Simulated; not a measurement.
**Al₃GaN₄: geometry relaxation (part 2 of 2)**

The same run, continued: Al₃GaN₄ (8 atoms in the cell); DFT, r2SCAN, plane waves, PAW, no spin polarisation; cutoff 500 eV, 8×4×6 k-mesh, Fermi–Dirac smearing of 0.02 eV. The structure was built on a prototype by a generator; it need not be a known phase. The geometry comes from this level: PBE.

Geometry of the input (Å; fractional positions):
```
3.1399  0.0000  0.0000
0.0000  6.2794  0.0000
0.0000  0.0000  4.4355
Al 0.0000  0.7531  0.0000
N  0.5000  0.7569  0.2440
Al 0.5000  0.0000  0.5003
N  0.0000  0.0000  0.7471
Al 0.0000  0.2469  0.0000
N  0.5000  0.2431  0.2440
Ga 0.5000  0.5000  0.4997
N  0.0000  0.5000  0.7648
```

Log, continued
```
SCF iter   1: F=—  HF=-6961.680701 eV  |F-HF|=—  |Δ(HF+E_count)|=         —  Δρ=4.75e-5  dr2=2.96e-7  dr2_τ=5.33e-7  ethr=4.28e-8  ⟨swp⟩=3.0  Hψ=13733  notcnv=0
preconditioner: auto → none  [insulator: Δε(μ)=3.781 eV  Ē_g=15.777 eV  σ=0.020 eV  W_gap=1.00  n_scr=16 (ndim 8)  ℏωp=26.1 eV  f_vac=0.000  D(μ)=0.00/eV (n_scr^D=0)  ε∞_Penn≈3.7]
SCF iter   2: F=—  HF=-6961.680702 eV  |F-HF|=—  |Δ(HF+E_count)|=   1.07e-6  Δρ=2.54e-5  dr2=1.10e-7  dr2_τ=5.01e-8  ethr=7.04e-10  ⟨swp⟩=2.8  Hψ=3083  notcnv=0
SCF iter   3: F=—  HF=-6961.680702 eV  |F-HF|=—  |Δ(HF+E_count)|=   1.51e-7  Δρ=4.83e-6  dr2=1.77e-8  dr2_τ=1.91e-9  ethr=2.62e-10  ⟨swp⟩=2.0  Hψ=2999  notcnv=0
SCF iter   4: F=—  HF=-6961.680702 eV  |F-HF|=—  |Δ(HF+E_count)|=   6.73e-9  Δρ=1.57e-6  dr2=1.03e-9  dr2_τ=2.05e-10  ethr=4.21e-11  ⟨swp⟩=2.0  Hψ=2976  notcnv=0
SCF iter   5: F=—  HF=-6961.680702 eV  |F-HF|=—  |Δ(HF+E_count)|=  5.82e-10  Δρ=6.72e-7  dr2=2.35e-10  dr2_τ=4.42e-11  ethr=2.45e-12  ⟨swp⟩=2.0  Hψ=2771  notcnv=0
SCF iter   6: F=-6961.680702 eV  HF=-6961.680702 eV  |F-HF|=5.46e-12  |Δ(HF+E_count)|=  4.18e-11  Δρ=1.97e-7  dr2=1.97e-11  dr2_τ=4.14e-12  ethr=1.00e-12  ⟨swp⟩=4.0  Hψ=5669  notcnv=0
SCF 5 converged in 6 iterations: F = -6961.680702 eV  dr2 = 1.97e-11
relax step   5: F+E_penalty+E_count = -6961.68070243 eV  Δ(F+E_penalty+E_count) = +7.412e-4 eV  max|allowed force component| = 1.991e-3 eV/Å  Δτ_max = 0.0000 Å  P = +0.001 GPa  Ω = 85.261 Å³  stress off target by 5.88e-3 GPa  SCF on the basis re-selected at this cell (its energy is not comparable with the rows above)  (6 SCF iters)
```

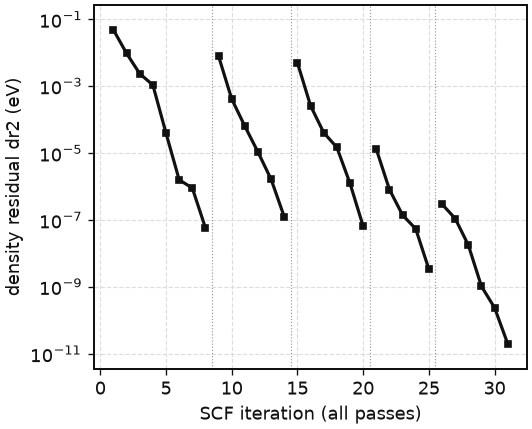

Fig. 1: Convergence of the self-consistent field: density residual dr2 against the SCF iteration. The dotted lines part the SCF passes of the relaxation: geometry steps, rejected trials and re-solves on a re-selected basis. The 5 passes take 5 to 8 iterations each, 31 in all.

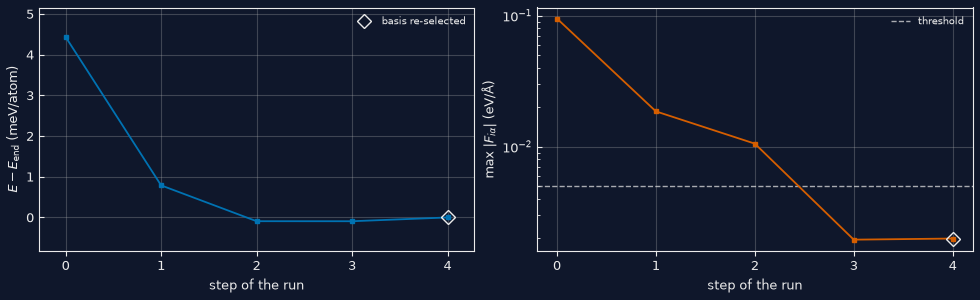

Fig. 2: Progress of the relaxation, step by step (the first geometry is step 0 here and step 1 in the log).

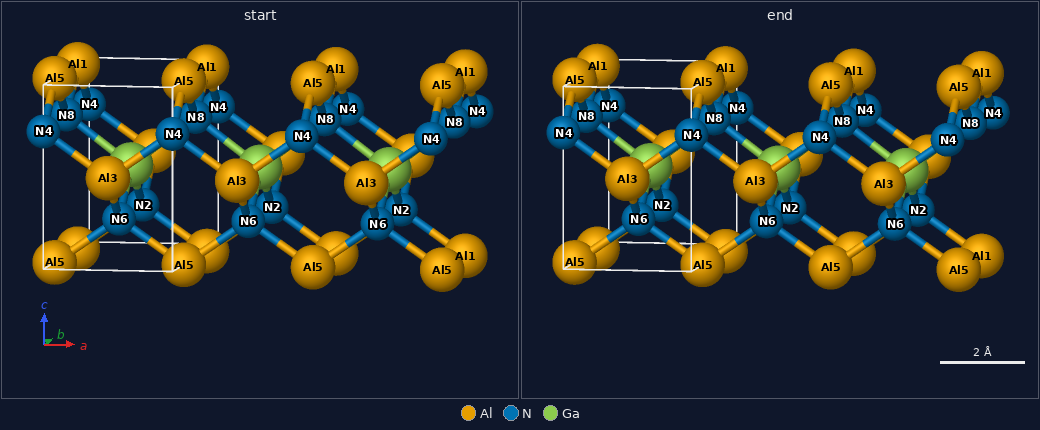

Fig. 3: Before (left) and after (right) the relaxation, at one scale (ball-and-stick view of the cell of the calculation, repeated 3 × 1 × 1, seen slightly off an axis). N8 moves most relative to the cell: 0.005 Å. By element the largest moves are N 0.005 Å, Al 0.002 Å, Ga 0.001 Å. The drawn cell changes as follows: a 3.140 → 3.113 Å (−0.9 %), b 6.279 → 6.226 Å (−0.8 %), c 4.436 → 4.399 Å (−0.8 %); the volume changes by −2.5 %. Among the contacts that change: N2–Ga7 1.972 → 1.952 Å, Ga7–N8 1.961 → 1.942 Å, Al1–N4 1.914 → 1.898 Å, Al1–N8 1.901 → 1.886 Å. The space group stays Pmm2 (No. 25). Over 3 geometry steps the energy falls by 4.5 meV per atom. Largest force component: 0.095 eV/Å at the start, 0.002 eV/Å at the end. Pressure: −5.00 GPa at the start and 0.00 GPa at the end. A last SCF at the same geometry on a re-selected plane-wave basis shifts the energy by +0.1 meV per atom. (Atoms are counted from 1 in the order of the input.)

```
basis re-selected at this cell: Δ(F+E_penalty+E_count) = +7.412e-4 eV, ΔP = +0.003 GPa vs the last step (what re-selecting the basis moved, of the pressure what is left beyond the Pulay correction that the steps carried, after the strain that the cell walked since its last selection, with what the two solves' SCF thresholds leave and, on support functions, any second-order correction that the steps lacked; it is no measure of the basis error at this ecutwfc). This SCF's stress stands 5.88e-3 GPa from its target on what of the cell is left free (relax.cell.stress_tol is 5.00e-2 GPa) and its largest allowed force component is 1.99e-3 eV/Å (relax.f_tol is 5.00e-3 eV/Å): within both
SCF converged after 6 iterations
Free energy (F): -6961.680702 eV
Harris-Foulkes:  -6961.680702 eV  (|F-HF|=5.46e-12)
Internal energy: -6961.680702 eV  (E = F + TS)
E sigma→0 (E₀):  -6961.680702 eV
Fermi energy:    9.463262 eV
--- Per-component energies (eV) ---
  E_band       = 5.922278
  E_kinetic    = 728.462767
  E_local      = -3189.298690  (includes V_loc(G=0)·N_el)
  E_nonlocal   = 639.302536
  E_hartree    = 1412.067313
  E_xc         = -418.267310
  E_vxc        = -501.007394  (∫ρ·V_xc dr)
  E_paw        = -3944.598026  (= ΣΔE_a)
  E_vpaw       = -522.705957  (= ΣTr[D̂ρ^β])
  E_aug_tail   = 0.000041  (compensation charges beyond the density's cutoff)
  E_vtau       = 27.034374  (kinetic-family band-sum trace: ∫τ·v_τ [+ j·A + Jᵃ·Aᵃ] dr)
  E_ewald      = -2188.397680
  E_core_change = -0.951652  (= ΣΔE_core)
  E_smearing   = -0.000000  (= −TS)
  E_closure    = -0.000000  (closes the sum)
  Σ components = -6961.680702   (vs F -6961.680702, Δ=0.00e0)
--- Forces (eV/Å), atoms counted from 1 ---
  atom   1  Al    -0.00000000     0.00082310    -0.00021217
  atom   2  N      0.00000000    -0.00061111    -0.00020744
  atom   3  Al    -0.00000000     0.00000000     0.00022741
  atom   4  N     -0.00000000     0.00000000    -0.00113032
  atom   5  Al    -0.00000000    -0.00082310    -0.00021217
  atom   6  N      0.00000000     0.00061111    -0.00020744
  atom   7  Ga    -0.00000000     0.00000000    -0.00025370
  atom   8  N      0.00000000    -0.00000000     0.00199017
  max |Σ_I F_I| component: 5.66e-6 eV/Å
--- Stress (GPa, compression-positive) ---
        0.005883       0.000000      -0.000000
        0.000000      -0.003413      -0.000000
       -0.000000      -0.000000       0.000379
  P = ⅓ Tr σ = 0.0009 GPa (0.009 kbar)
--- Relaxed structure (4 steps of the walk, 4 accepted, 1 SCFs on fresh bases) ---
  F+E_penalty+E_count = -6961.68070243 eV   max|allowed force component| = 1.991e-3 eV/Å   (the final SCF, on the basis selected at the relaxed cell)
  cell:  # Å, volume = 85.2613 Å³
    - [3.113137294899491, 1.4703600610186013e-18, 2.9358668124278023e-18]
    - [2.9405773933308934e-18, 6.226476753488563, -4.8106232168191904e-33]
    - [4.147314970155715e-18, -3.3979978215048545e-33, 4.398569881312591]
  atoms:
    - { symbol: Al, position: [3.767026469418132e-20, 0.7527590375692319, 9.005269437801503e-6] }
    - { symbol: N, position: [0.49999999999999994, 0.7564549778188119, 0.24444758129709268] }
    - { symbol: Al, position: [0.49999999999999994, -7.553822217730749e-21, 0.5004135365248824] }
    - { symbol: N, position: [-2.4364724609554493e-20, -7.553822217730749e-21, 0.7474504925890867] }
    - { symbol: Al, position: [-3.6038289790427105e-20, 0.24724096243076804, 9.005269437801503e-6] }
    - { symbol: N, position: [0.49999999999999994, 0.2435450221811882, 0.24444758129709268] }
    - { symbol: Ga, position: [0.49999999999999994, 0.5, 0.4995330056448122] }
    - { symbol: N, position: [8.629702363809704e-20, 0.5, 0.7636897920081577] }
```

Trajectory as extended XYZ (Å, eV, eV/Å), 5 frames, from step=1 to step=5
```
8
Lattice="3.1399 0.0000 0.0000 0.0000 6.2794 0.0000 0.0000 0.0000 4.4355" Properties=species:S:1:pos:R:3:forces:R:3 step=1 energy=-6961.64522 pressure_GPa=-5.00
Al    0.0000    4.7290    0.0001    0.0000  -0.0247  -0.0007
N     1.5699    4.7531    1.0823    0.0000  -0.0506   0.0467
Al    1.5699    0.0000    2.2191    0.0000   0.0000  -0.0095
N     0.0000    0.0000    3.3139    0.0000   0.0000   0.0067
Al    0.0000    1.5505    0.0001    0.0000   0.0247  -0.0007
N     1.5699    1.5264    1.0823    0.0000   0.0506   0.0467
Ga    1.5699    3.1397    2.2165    0.0000   0.0000   0.0059
N     0.0000    3.1397    3.3922    0.0000   0.0000  -0.0952
8
Lattice="3.1247 0.0000 0.0000 0.0000 6.2501 0.0000 0.0000 0.0000 4.4143" Properties=species:S:1:pos:R:3:forces:R:3 step=2 energy=-6961.67439 pressure_GPa=-2.24
Al    0.0000    4.7047    0.0001    0.0000   0.0054  -0.0014
N     1.5624    4.7288    1.0788    0.0000  -0.0186   0.0083
Al    1.5624    0.0000    2.2092    0.0000   0.0000  -0.0037
N     0.0000    0.0000    3.2998    0.0000   0.0000  -0.0045
Al    0.0000    1.5454    0.0001    0.0000  -0.0054  -0.0014
N     1.5624    1.5213    1.0788    0.0000   0.0186   0.0083
Ga    1.5624    3.1250    2.2048    0.0000   0.0000   0.0033
N     0.0000    3.1250    3.3713    0.0000   0.0000  -0.0088
8
Lattice="3.1128 0.0000 0.0000 0.0000 6.2250 0.0000 0.0000 0.0000 4.3981" Properties=species:S:1:pos:R:3:forces:R:3 step=3 energy=-6961.68144 pressure_GPa=0.09
Al    0.0000    4.6863    0.0001    0.0000  -0.0087   0.0002
N     1.5564    4.7085    1.0752    0.0000   0.0106  -0.0029
Al    1.5564    0.0000    2.2006    0.0000   0.0000  -0.0009
N     0.0000    0.0000    3.2869    0.0000   0.0000   0.0061
Al    0.0000    1.5387    0.0001    0.0000   0.0087   0.0002
N     1.5564    1.5165    1.0752    0.0000  -0.0106  -0.0029
Ga    1.5564    3.1125    2.1974    0.0000   0.0000  -0.0007
N     0.0000    3.1125    3.3591    0.0000   0.0000   0.0007
8
Lattice="3.1131 0.0000 0.0000 0.0000 6.2265 0.0000 0.0000 0.0000 4.3986" Properties=species:S:1:pos:R:3:forces:R:3 step=4 energy=-6961.68144 pressure_GPa=-0.00
Al    0.0000    4.6870    0.0000    0.0000   0.0008  -0.0002
N     1.5566    4.7100    1.0752    0.0000  -0.0006  -0.0002
Al    1.5566    0.0000    2.2011    0.0000   0.0000   0.0002
N     0.0000    0.0000    3.2877    0.0000   0.0000  -0.0011
Al    0.0000    1.5394    0.0000    0.0000  -0.0008  -0.0002
N     1.5566    1.5164    1.0752    0.0000   0.0006  -0.0002
Ga    1.5566    3.1132    2.1972    0.0000   0.0000  -0.0002
N     0.0000    3.1132    3.3591    0.0000   0.0000   0.0020
8
Lattice="3.1131 0.0000 0.0000 0.0000 6.2265 0.0000 0.0000 0.0000 4.3986" Properties=species:S:1:pos:R:3:forces:R:3 step=5 energy=-6961.68070 pressure_GPa=0.00
Al    0.0000    4.6870    0.0000    0.0000   0.0008  -0.0002
N     1.5566    4.7100    1.0752    0.0000  -0.0006  -0.0002
Al    1.5566    0.0000    2.2011    0.0000   0.0000   0.0002
N     0.0000    0.0000    3.2877    0.0000   0.0000  -0.0011
Al    0.0000    1.5394    0.0000    0.0000  -0.0008  -0.0002
N     1.5566    1.5164    1.0752    0.0000   0.0006  -0.0002
Ga    1.5566    3.1132    2.1972    0.0000   0.0000  -0.0003
N     0.0000    3.1132    3.3591    0.0000   0.0000   0.0020
```

Key numbers

- outcome: converged
- space group (tolerance 0.01 Å): Pmm2 (25)
- electrons treated: 42
- free energy: −6961.6807 eV
- Fermi energy: 9.463 eV
- pressure: 0.00 GPa
- final volume: 85.26 Å³
- largest force (length of the vector) at the end: 0.002 eV/Å
- final cell: a = 3.113 Å, b = 6.226 Å, c = 4.399 Å, α = 90.00°, β = 90.00°, γ = 90.00°
- wall time: 37 s (CPU time 2.4 min)
- peak memory: 0.6 GiB

Hardware: 4 threads of Arm Neoverse V2. The host was shared with other jobs. The program was a development build.
